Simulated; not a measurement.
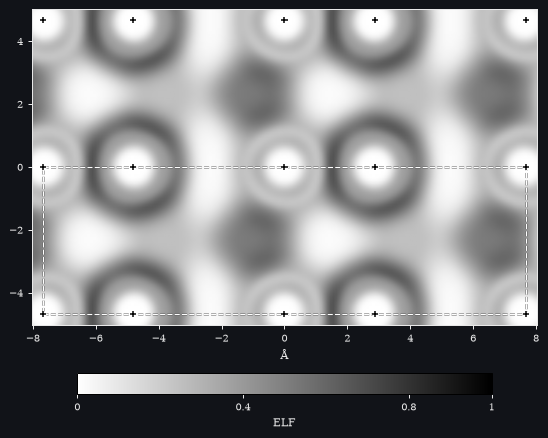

The electron localisation function on a plane through atoms (crosses mark nuclei in the plane).

All numbers below come from DFT PBE, scalar-relativistic, plane waves, PAW.

Candidates:
A. BRh, a = 3.04 Å, b = 3.04 Å, c = 15.88 Å, α = 90.00°, β = 90.00°, γ = 120.00°. Space group P6₃/mmc; a generated structure, not necessarily the stable one; computed without spin polarisation.
B. InSb, a = 4.68 Å, b = 4.68 Å, c = 15.37 Å, α = 90.00°, β = 90.00°, γ = 120.00°. Space group P6₃mc; a generated structure, not necessarily the stable one.

Which system is this?

Candidate B: InSb on the (11̄0) plane of the conventional cell, which holds In and Sb. In–Sb (2.87 Å): the ELF peaks at about 0.65 between the atoms.

Timing: of two timed runs behind this (inputs of 8 to 12 atoms), the shorter took 3.6 min of wall time and the longer 8.4 min, on one thread of Arm Neoverse V1. The hosts were shared with other jobs. The program was a development build.
